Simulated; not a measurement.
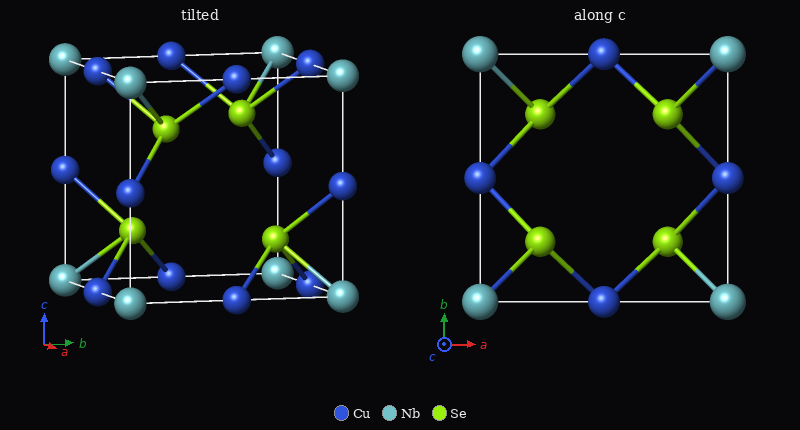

Structure drawing (ball-and-stick), viewed slightly off an axis and along the c axis. The wireframe shows the conventional unit cell. Cell: a = 5.76 Å, b = 5.76 Å, c = 5.76 Å, α = 90.00°, β = 90.00°, γ = 90.00°.

Provenance: a generated cell, made by putting these elements into a known structure type (the compound may or may not exist in this form); not relaxed. It was the input of a calculation with the program.

What structure is drawn here?

Answer. The stoichiometry is NbCu3Se4. The space group is P-43m (No. 215); the lattice is primitive cubic. With Z = 1, the cell contains 1 Nb, 3 Cu, 4 Se. Each Cu is bonded to four Se in a tetrahedral arrangement at about 2.5 Å. About every Nb there are four Se in a tetrahedral arrangement at about 2.4 Å. Se is linked to three Cu and one Nb (about 2.5 Å to Cu, 2.4 Å to Nb). Some metal-metal contacts may not be counted. The bonds build a three-dimensional framework.

Computed with DFT, PAW plane waves, LDA, spin-orbit. Settings: 420 eV cutoff, Brillouin-zone sampling on a 5×5×5 mesh, Fermi-Dirac smearing of 0.037 eV, no moments seeded, so the run stays non-magnetic, spinor wavefunctions.

Is the electronic structure metallic or gapped?

Answer. A semiconductor at this level, with a gap of 1.52 eV on the k-mesh.

Predict the Bader charges.

Answer. Nb +1.40 e; Cu +0.26 e; Se -0.54 e.

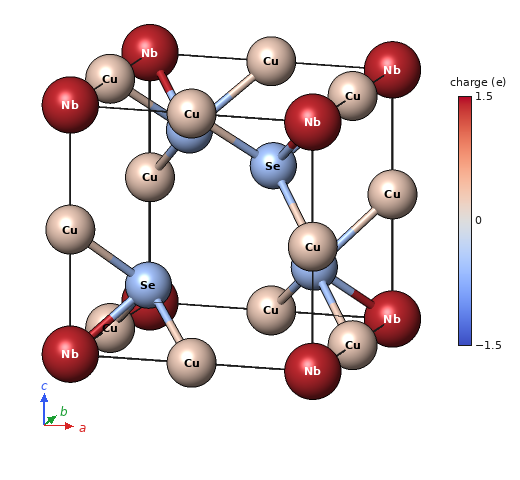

The atoms coloured by those charges. The run's cell of 8 atoms is drawn.

Is the structure in equilibrium?

Answer. No. The largest force is 0.10 eV/Å, on Se. The pressure is -4.3 GPa, so the cell would contract.

Time and hardware: the run behind this (8 atoms in its input) needed 3.3 min on 4 threads (processor not recorded). The program was a development build.
